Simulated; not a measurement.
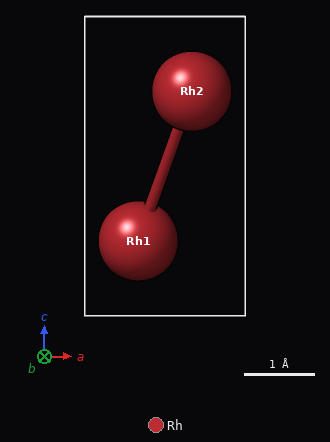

**Figure 1.** The structure as given in the input (ball-and-stick view of the cell of the calculation, along the b axis; atoms are numbered from 1 in the order of the input). An atom can appear more than once, as a periodic image. Near neighbours in the periodic cell (some may lie outside the picture): Rh has 12 Rh at 2.65 to 2.67 Å.

**Band-structure calculation, with input and output: Rh**

The run: band-structure calculation of Rh (P6₃/mmc, 2 atoms in the cell). Method and program: DFT, LDA, PAW with the program's default frozen-core files, scalar-relativistic, no spin polarisation.

It belongs to a series of runs on one base structure; here: volume scaled by 1, PAW files. Figures and captions count atoms from 1; the log counts them from 0 in places.

The input
```yaml
crystal:
  lattice:
    - [2.6696000917, 0.0, 0.0]
    - [-1.3348000458, 2.3119414974, 0.0]
    - [0.0, 0.0, 4.3033262185]
  atoms:
    - { symbol: Rh, position: [0.3333333333, 0.6666666667, 0.25] }
    - { symbol: Rh, position: [0.6666666667, 0.3333333333, 0.75] }
kpoints:
  mp_grid: { grid: [16, 16, 9] }
  band_path:
    path:
      - [0.0, 0.0, 0.0]
      - [0.5, 0.0, 0.0]
      - [0.3333333333, 0.3333333333, 0.0]
      - [0.0, 0.0, 0.0]
      - [0.0, 0.0, 0.5]
      - [0.5, 0.0, 0.5]
      - [0.3333333333, 0.3333333333, 0.5]
      - [0.0, 0.0, 0.5]
      - [0.5, 0.0, 0.5]
    npoints: 8
scf:
  occupations: { method: fermi_dirac, width: 0.08 }
hamiltonian:
  xc: lda
  pseudopotentials: { kind: paw }
output:
  forces: true
  stress: true
  eigenvalues: true
  populations: true
  dos: { projected: true, de: 0.2, e_range: [-14, 8] }
  write_density: true
  write_potential: true
  elf: true
  volumetric_format: npy
```

Machine: 1 thread of Arm Neoverse V1, 112 GiB of memory available, shared host.

Launch command:
```bash
dft run input.yaml --threads 1 --pin off --max-ram 2048MiB --backend cpu --events-out ev --progress --plain --runs-dir out
```

Log
```
Engine: dft, aarch64-unknown-linux-gnu
Pseudopotentials: kind: paw
Pseudopotential: Rh, paw, valence charge 17, recommended cutoff 420 eV (normal), Rh.paw
Functional definition: SPW92
  exchange = slater_x
  correlation = pw_c
Crystal: 2 atoms, lattice volume = 26.560 Å³
Basis set: ecut = 420 eV, 537 PW (Γ)
Bands: 21, of which v1, the nominal top of the filled ones, is band 17 counted from 1 (16 counted from 0)
Symmetry: 24 space group operations
Space group: P63/mmc (ITA 194), of the structure as read, at distance tolerance 3.0e-5 Å
k-points: 150 of 2304
Non-local potential: Rh, projectors of the file, l = 0: 3, l = 1: 2, l = 2: 2, l = 3: 1
PAW form: soft (Blöchl's): semilocal exchange-correlation on the pseudo side does not see the compensation charge
PAW frozen core: Rh, regenerated for the run's functional, and the local potential with it (the file was generated under x = pbe(κ = 0.804, μ = 0.2195149727645171), c = pbe(β = 0.06672455060314922))
PAW one-centre angular grid: Rh, 590 points (default); XC on 64 Gauss nodes
Initial density: superposition of atomic densities (neutral atoms: chi_scale 0, normalization atom), corrected by the library's trained network
Initial wavefunctions: pseudopotential atomic-orbital guess
Functional: x = slater, c = lda
SCF iter   1: F=—  HF=-12557.253697 eV  |F-HF|=—  |Δ(HF+E_count)|=         —  Δρ=1.36e-2  dr2=2.37e-2  ethr=1.77e-3  ⟨swp⟩=4.8  Hψ=12344  notcnv=0
preconditioner: auto → none  [metal: Δε(μ)=0.012 eV  Ē_g=7.869 eV  σ=0.080 eV  W_gap=0.04  n_scr=8 (ndim 8)  ℏωp=30.6 eV  f_vac=0.000  D(μ)=2.90/eV (n_scr^D=36)  sad-step TF]
SCF iter   2: F=—  HF=-12557.250345 eV  |F-HF|=—  |Δ(HF+E_count)|=   3.35e-3  Δρ=7.29e-3  dr2=6.44e-3  ethr=6.98e-5  ⟨swp⟩=1.8  Hψ=5335  notcnv=0
SCF iter   3: F=—  HF=-12557.248364 eV  |F-HF|=—  |Δ(HF+E_count)|=   1.98e-3  Δρ=2.57e-4  dr2=5.57e-6  ethr=1.89e-5  ⟨swp⟩=2.0  Hψ=4368  notcnv=0
SCF iter   4: F=—  HF=-12557.248378 eV  |F-HF|=—  |Δ(HF+E_count)|=   1.36e-5  Δρ=7.27e-5  dr2=7.75e-7  ethr=1.64e-8  ⟨swp⟩=2.1  Hψ=5797  notcnv=0
iter 5 did not close the SCF: its close was put off for the readings that it lacked (scf_convergence_deferred on its scf_iter line)
SCF iter   5: F=-12557.248378 eV  HF=-12557.248378 eV  |F-HF|=5.97e-9  |Δ(HF+E_count)|=   9.52e-8  Δρ=1.32e-5  dr2=1.15e-8  ethr=2.28e-9  ⟨swp⟩=2.0  Hψ=5079  notcnv=0
SCF iter   6: F=-12557.248378 eV  HF=-12557.248378 eV  |F-HF|=6.44e-10  |Δ(HF+E_count)|=   2.39e-9  Δρ=3.37e-6  dr2=9.89e-10  ethr=3.38e-11  ⟨swp⟩=4.7  Hψ=18761  notcnv=0
SCF 1 converged in 6 iterations: F = -12557.248378 eV  dr2 = 9.89e-10
  greatest PAW one-centre occupation: 1.000 electrons in one spin orbital (limit 2), on the Rh atom at site 1 (counted from 0), in its partial waves of l = 0
```

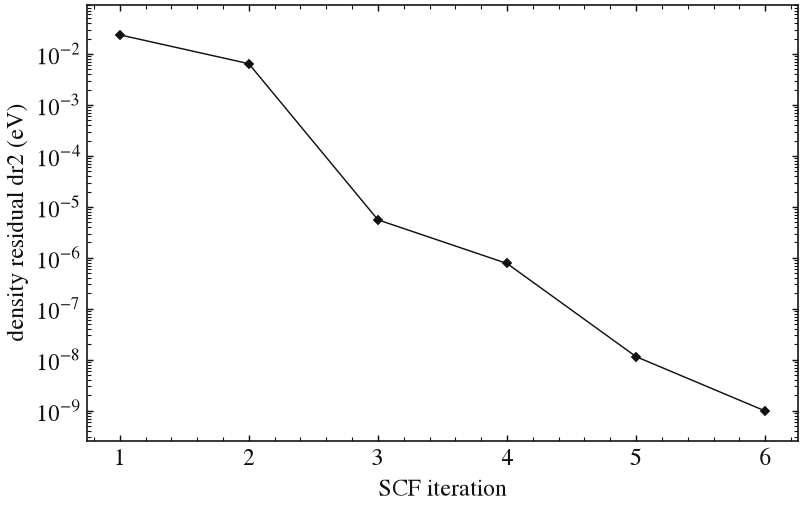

**Figure 2.** Convergence of the self-consistent field: density residual dr2 against the SCF iteration. The residual falls at every step.

```
NSCF: frozen V_eff on 65 k-points
SCF converged after 6 iterations
Free energy (F): -12557.248378 eV
Harris-Foulkes:  -12557.248378 eV  (|F-HF|=6.44e-10)
Internal energy: -12557.185343 eV  (E = F + TS)
E sigma→0 (E₀):  -12557.216860 eV
Entropy (-TS):   -0.063035 eV (-31.517 meV/atom)
Fermi energy:    23.192061 eV
--- Per-component energies (eV) ---
  E_band       = -149.564668
  E_kinetic    = 1149.488349
  E_local      = -3052.588376  (includes V_loc(G=0)·N_el)
  E_nonlocal   = 720.637525
  E_hartree    = 1069.404868
  E_xc         = -442.328466
  E_vxc        = -557.758152  (∫ρ·V_xc dr)
  E_paw        = -6927.762152  (= ΣΔE_a)
  E_vpaw       = -548.154950  (= ΣTr[D̂ρ^β])
  E_aug_tail   = 0.001468  (compensation charges beyond the density's cutoff)
  E_ewald      = -5075.283522
  E_core_change = 1.244964  (= ΣΔE_core)
  E_smearing   = -0.063035  (= −TS)
  E_closure    = -0.000000  (closes the sum)
  Σ components = -12557.248378   (vs F -12557.248378, Δ=0.00e0)
--- Forces (eV/Å), atoms counted from 1 ---
  atom   1  Rh     0.00000000     0.00000000     0.00000000
  atom   2  Rh     0.00000000    -0.00000000     0.00000000
  max |Σ_I F_I| component: 0.00e0 eV/Å
--- Stress (GPa, compression-positive) ---
        0.013203       0.000000       0.000000
       -0.000000       0.013203       0.000000
        0.000000       0.000000      -0.025393
  P = ⅓ Tr σ = 0.0003 GPa (0.003 kbar)
--- Band table (eV; the first three rows and the last of 150) ---
  k-point 0: bands = ["-55.7341", "-55.5942", "-24.0831", "-23.3349", "-23.3349", "-23.2219", "-23.2117", "-23.2117", "14.7689", "16.6160", "19.9053", "19.9495", "19.9495", "20.5169", "20.5169", "21.1276", "21.1276", "23.3342", "23.3342", "23.8519", "32.1191"]
  k-point 1: bands = ["-55.7299", "-55.5985", "-24.0581", "-23.3312", "-23.3312", "-23.2489", "-23.2154", "-23.2154", "14.9010", "16.6538", "19.8509", "19.8879", "19.8879", "20.4527", "20.4527", "21.2801", "21.2801", "23.3298", "23.3298", "23.3666", "32.7563"]
  k-point 2: bands = ["-55.7178", "-55.6107", "-23.9857", "-23.3262", "-23.3206", "-23.3206", "-23.2262", "-23.2262", "15.2794", "16.7499", "19.7125", "19.7858", "19.7858", "20.2880", "20.2880", "21.6435", "21.6435", "22.2587", "23.2887", "23.2887", "34.3165"]
  k-point 149: bands = ["-55.5720", "-55.5701", "-23.8941", "-23.8899", "-23.7104", "-23.6670", "-23.3787", "-23.3702", "17.9326", "17.9740", "18.5659", "18.7675", "19.8002", "19.8980", "21.1323", "21.3693", "23.3668", "23.4780", "30.2087", "30.6037", "32.9871"]
--- Löwdin populations: 2 sites ---
  site symbol       q [e]
     0     Rh     16.8921
     1     Rh     16.8921
  spilling = 0.006344 (of n_electrons = 34.000000)
```

File rho_z.tsv
```
# z_ang	rho[e/angstrom^3]
# format = dft-planar-average/11
# lattice	2.669600092	-0.000000000	0.000000000
# lattice	-1.334800046	2.311941497	0.000000000
# lattice	0.000000000	0.000000000	4.303326218
# sites	2
# site	45	0.000000000	1.541294332	1.075831555
# site	45	1.334800046	0.770647166	3.227494664
0.000000	3.517981e-1
0.143444	3.848940e-1
0.286888	5.127887e-1
0.430333	7.912153e-1
0.573777	1.225844e0
0.717221	1.750916e0
0.860665	2.234392e0
1.004109	2.524971e0
1.147554	2.524971e0
1.290998	2.234392e0
1.434442	1.750916e0
1.577886	1.225844e0
1.721330	7.912153e-1
1.864775	5.127887e-1
2.008219	3.848940e-1
2.151663	3.517981e-1
2.295107	3.848940e-1
2.438552	5.127887e-1
2.581996	7.912153e-1
2.725440	1.225844e0
2.868884	1.750916e0
3.012328	2.234392e0
3.155773	2.524971e0
3.299217	2.524971e0
3.442661	2.234392e0
3.586105	1.750916e0
3.729549	1.225844e0
3.872994	7.912153e-1
4.016438	5.127887e-1
4.159882	3.848940e-1
```

File v_z.tsv
```
# z_ang	v_es[eV]	v_tot[eV]
# format = dft-planar-average/11
# xc	lda
# density_cutoff_ev	1680
# datasets	Rh=:simpson_from_first_knot:soft:shift=-1665270
# lattice	2.669600092	-0.000000000	0.000000000
# lattice	-1.334800046	2.311941497	0.000000000
# lattice	0.000000000	0.000000000	4.303326218
# sites	2
# site	45	0.000000000	1.541294332	1.075831555
# site	45	1.334800046	0.770647166	3.227494664
0.000000	2.207154e1	1.065051e1
0.143444	2.119810e1	9.535674e0
0.286888	1.833000e1	5.975781e0
0.430333	1.363844e1	2.515413e-1
0.573777	8.076413e0	-6.504281e0
0.717221	2.807021e0	-1.291636e1
0.860665	-1.216494e0	-1.783000e1
1.004109	-3.380508e0	-2.047892e1
1.147554	-3.380508e0	-2.047892e1
1.290998	-1.216494e0	-1.783000e1
1.434442	2.807021e0	-1.291636e1
1.577886	8.076413e0	-6.504281e0
1.721330	1.363844e1	2.515413e-1
1.864775	1.833000e1	5.975781e0
2.008219	2.119810e1	9.535674e0
2.151663	2.207154e1	1.065051e1
2.295107	2.119810e1	9.535674e0
2.438552	1.833000e1	5.975781e0
2.581996	1.363844e1	2.515413e-1
2.725440	8.076413e0	-6.504281e0
2.868884	2.807021e0	-1.291636e1
3.012328	-1.216494e0	-1.783000e1
3.155773	-3.380508e0	-2.047892e1
3.299217	-3.380508e0	-2.047892e1
3.442661	-1.216494e0	-1.783000e1
3.586105	2.807021e0	-1.291636e1
3.729549	8.076413e0	-6.504281e0
3.872994	1.363844e1	2.515413e-1
4.016438	1.833000e1	5.975781e0
4.159882	2.119810e1	9.535674e0
```

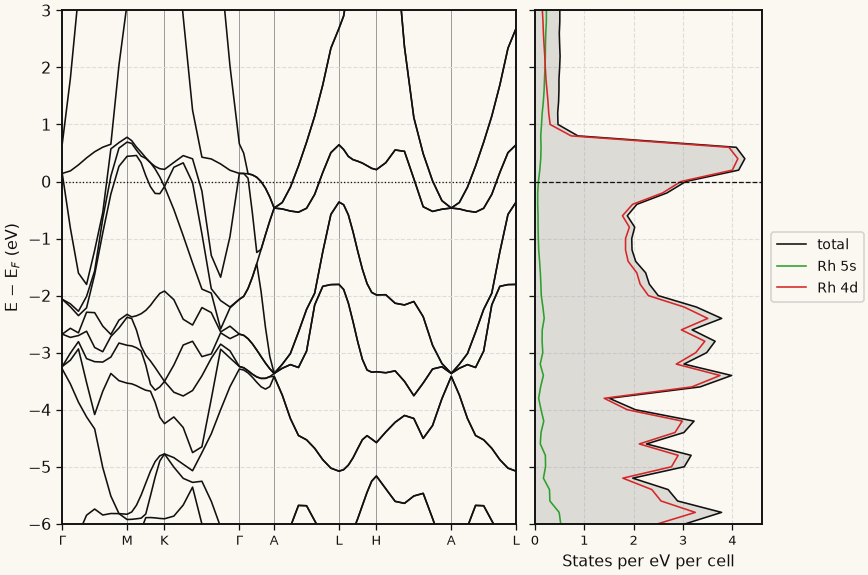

**Figure 3.** Band structure along Γ–M–K–Γ–A–L–H–A–L and density of states (projected on Löwdin-orthogonalised atomic shells), with energies from the Fermi level. Bands cross the Fermi level: a metal at this level of theory.

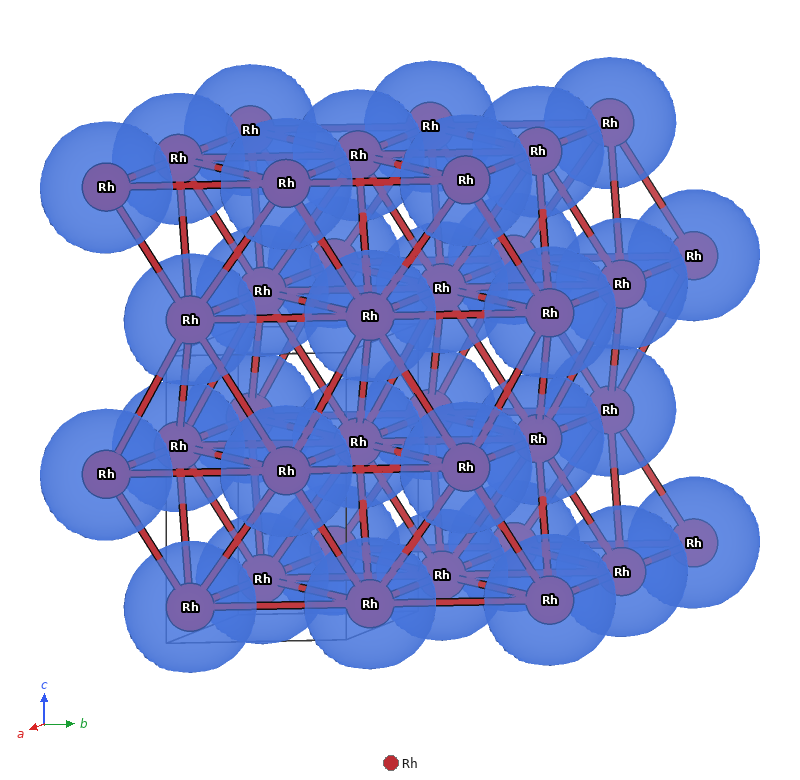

**Figure 4.** Isosurface of the valence charge density (pseudo) at 0.8 e/Å³ (blue), seen slightly off an axis. Sticks mark near contacts. The outline is the cell set on symmetry axes. At this value the density breaks into separate islands; it holds about 80 % of the electrons treated as valence (semicore included). It is pinched off along the Rh–Rh (2.65 Å) contacts. On the grid the lowest density along these lines, outside the cores, is 0.41 e/Å³ (Rh–Rh, 2.65 Å). The fields are those of the smooth PAW valence density.

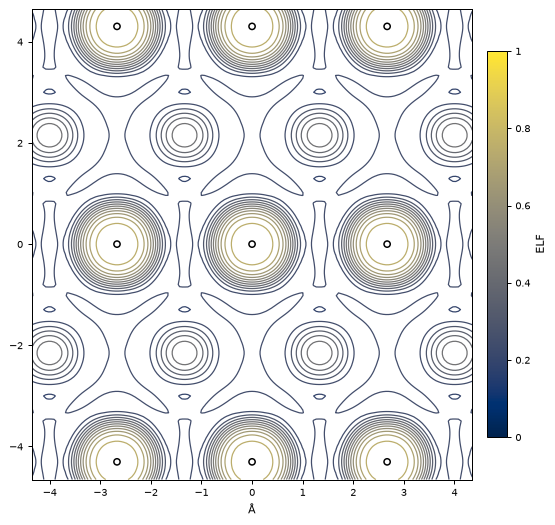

**Figure 5.** Electron localisation function on the (100) plane of the conventional cell. Circles mark the nuclei in the plane (Rh). The section cuts through Rh sites. Rh–Rh (2.67 Å): the ELF is about 0.25 at the midpoint; no localised pair between them. The strong features right at Rh lie inside the PAW spheres (semicore, d or f shells) and say nothing about bonding.

Results in brief

| quantity | value |
| --- | --- |
| outcome | converged |
| space group (tolerance 0.01 Å) | P6₃/mmc (194) |
| electrons treated | 34 |
| free energy | −12557.2484 eV |
| Fermi energy | 23.192 eV |
| pressure | 0.00 GPa |
| electronic character | metal |
| largest force (length of the vector) | under 0.001 eV/Å |
| wall time | 7 s |
| peak memory | 0.33 GiB |
